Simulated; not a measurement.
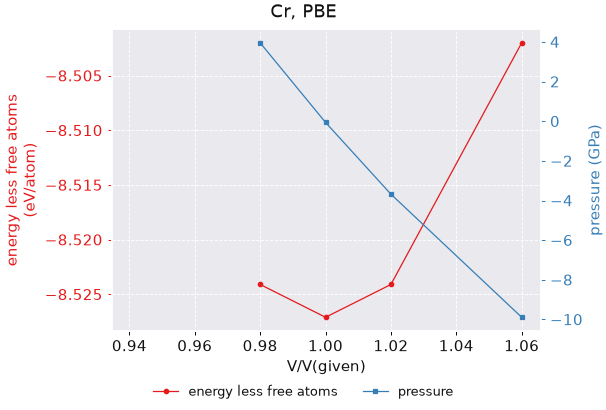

The picture above shows the energy less free atoms and pressure against V/V(given) for Cr, space group Pm-3m (No. 221).

Cell as given: a = 2.341 Å, b = 2.341 Å, c = 2.341 Å, α = 90.00°, β = 90.00°, γ = 90.00°; 1 atom.

Computed with an electronic-structure code: periodic Kohn-Sham DFT of a crystal at fixed atoms, scaled to the stated factor times the given cell; pressure positive in compression, energy less spherical unpolarised free atoms. Level: PBE, collinear spin. The state reached is without moments.

```csv
setting,value
method,all-electron LAPW
relativity,scalar
k mesh,16×16×16
occupations,Fermi–Dirac
smearing width,0.05 eV
basis error target,0.25 (meV/atom)
nucleus,Gaussian
```

V(given) is 12.82 Å³/atom.

The point at V/V(given) 0.941 is left out of the plot. What does the calculation give there?

```json
{"V/V(given)": "0.941", "energy less free atoms (eV/atom)": "-8.4974", "pressure (GPa)": "13.2"}
```

Note: the moment on Cr can depend on the start.

Time and hardware: 5 timed runs behind this needed 37 to 43 s of wall time each (median 39 s), on one thread (processor not recorded). The program was a development build.
